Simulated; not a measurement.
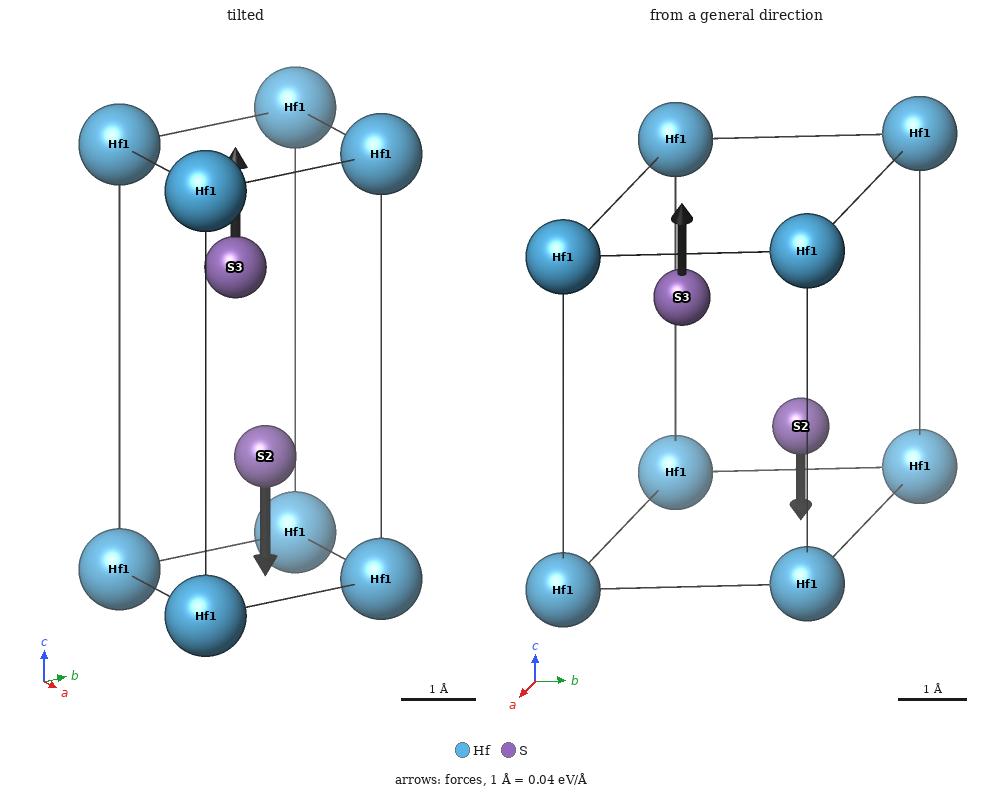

We look at a spheres-only model of the crystal slightly off an axis and from a general direction. The outline marks the simulation cell. The arrows are the computed forces on the atoms.

System: HfS$_{2}$. Setup: DFT, r2SCAN with spin-orbit coupling, plane waves, PAW; plane waves up to 500 eV, a 12×12×4 sampling of the Brillouin zone, Fermi-Dirac smearing of 0.02 eV, no moments seeded, so the run stays non-magnetic, spinor wavefunctions.

**Is the structure at a minimum of the energy?**

No. The atoms still feel forces of up to about 0.051 eV/Å, above a usual threshold of 0.01 to 0.03 eV/Å.

**Name the atom under the greatest force.**

S2 and S3, about 0.051 eV/Å.

The model was built from a structure type filled with these elements by a generator (whether the compound takes this form wasn't checked). Earlier steps of the study, as a rule a relaxation of our own, may have changed the cell and positions, so they can lie some per cent off the listed ones. A calculation with the program used it as input.

Cost: the run behind this (3 atoms in its input) needed 7.9 s of wall time on one NVIDIA H100 GPU, with 2 threads of AMD EPYC 7R13 (Zen 3). The host was shared with other jobs. The program was a development build.
